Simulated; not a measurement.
In (R-3m, No. 166): the geometry relaxed with DFT r2SCAN, scalar-relativistic, plane waves, PAW; the starting structure was generated, so it need not be a known form of this composition.

```
In
1.0
     3.81059    0.00000    0.00000
    -1.90529    3.30006    0.00000
     0.00000    0.00000    6.48824
In
3
Direct
  0.33333 0.66667 0.16667
  0.00000 0.00000 0.50000
  0.66667 0.33333 0.83333
```

Q: What will a Z-contrast image along [121] show? Simulated incoherent Z contrast: every atom adds Z^1.7 spread by a probe of 0.80 Å full width; channelling and multiple scattering are left out. A slight drift was added.

A: The columns repeat on a centred rectangular net of 1.54 × 3.81 Å (plane group c2mm). All columns are alike (In). The shortest distance between visible columns is 1.54 Å in projection. Along the beam the structure repeats every 9.26 Å (by the cell; the image doesn't show it).

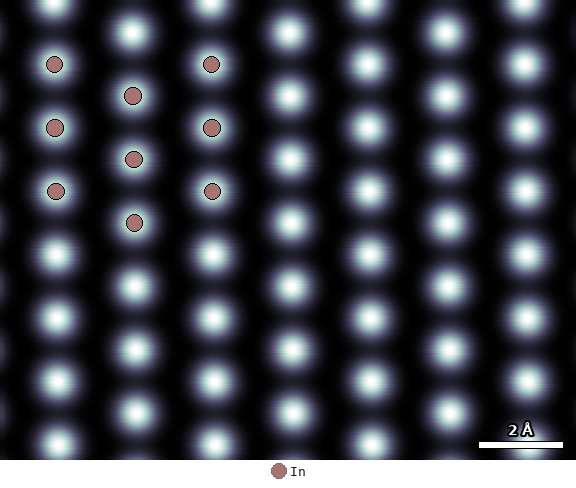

The simulated image, with the columns of the model marked in one corner.

The r2SCAN cell relaxation behind this took 88 s (wall time) on one thread (processor not recorded). The program was a development build.
